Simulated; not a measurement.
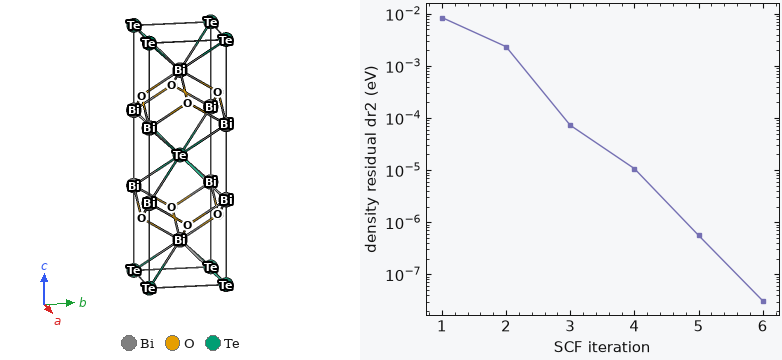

Beside the plot: the structure in its conventional cell.

The plot shows the SCF iterations of a calculation: density residual dr2. The starting density is a sum of atomic densities corrected by a trained network.

Bi2TeO2 (5 atoms in the cell), run with an electronic-structure code.

```
crystal:
  lattice:
    - [-2.0092718104, 2.0092718104, 6.4523733184]
    - [2.0092718104, -2.0092718104, 6.4523733184]
    - [2.0092718104, 2.0092718104, -6.4523733184]
  atoms:
    - { symbol: Bi, position: [0.346334973, 0.346334973, 0.0] }
    - { symbol: Bi, position: [0.653665027, 0.653665027, 0.0] }
    - { symbol: O, position: [0.75, 0.25, 0.5] }
    - { symbol: O, position: [0.25, 0.75, 0.5] }
    - { symbol: Te, position: [0.0, 0.0, 0.0] }
basis:
  ecutwfc: 420
  ecutrho_ratio: 2
kpoints:
  mp_grid: { grid: [12, 12, 12] }
hamiltonian:
  xc: pbe
scf:
  occupations: { method: gaussian, width: 0.05 }
  max_iter: 50
output:
  forces: true
  eigenvalues: true
  stress: true
```

Command:
```bash
dft run input.yaml --threads 8 --pin off --max-ram 14336MiB --backend cpu --events-out ev --progress --plain --runs-dir out
```

How did this run end?

Answer. Converged, in 6 iterations. The residual falls at every step.

Read the residual at the first and at the last step drawn.

Answer. It starts near 8 × 10⁻³ and ends near 3 × 10⁻⁸ eV.

Is anything amiss with this input?

Answer. The input holds an odd setting (a density cutoff under four times that of the waves). The SCF closed; whether the result suffers can't be told from this run alone.

Cost: the run behind this (5 atoms in its input) took 5.3 s (wall time) on 8 threads of Arm Neoverse V2, with a peak memory of 0.92 GiB. The host was shared with other jobs. The program was a development build.
